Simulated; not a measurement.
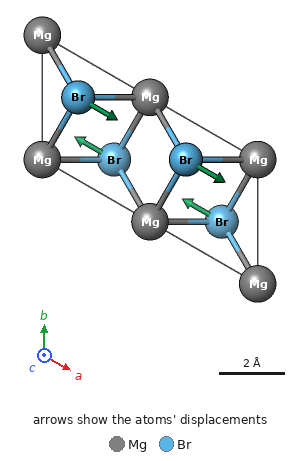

One vibrational mode of a free-standing layer of MgBr2 (a generated structure) at the zone centre. The green arrows are the displacements of the atoms (eigenvector over the root of the mass), of arbitrary overall length and sign. A ball-and-stick model of the 2 × 1 repeat of the cell, outlined in the plane, without the vacuum, seen along the c axis.

Method: DFT PBE, scalar-relativistic, plane waves, PAW. Set-up: plane-wave cutoff 420 eV; k-point mesh 6 × 6 × 1; occupations fixed; no spin polarisation.

Frequencies are those without the non-analytic (LO–TO) term.

Describe the mode and give its frequency.

This is the E_g mode (doubly degenerate; one member of the set is drawn) at 86 cm⁻¹, the lowest optical level, Raman-active by symmetry. The Mg atoms stay at rest; all motion is along a of the drawn cell; atoms of one kind move against one another, with no net shift of their sublattice.

The PBE phonon run behind this took 5.9 min on one thread of Arm Neoverse V1, with a peak memory of 0.91 GiB. Launch command: `dft run input.yaml --threads 1 --pin off --max-ram 2048MiB --backend cpu --events-out ev --progress --plain --runs-dir out`. The host was shared, and the program was a development build.
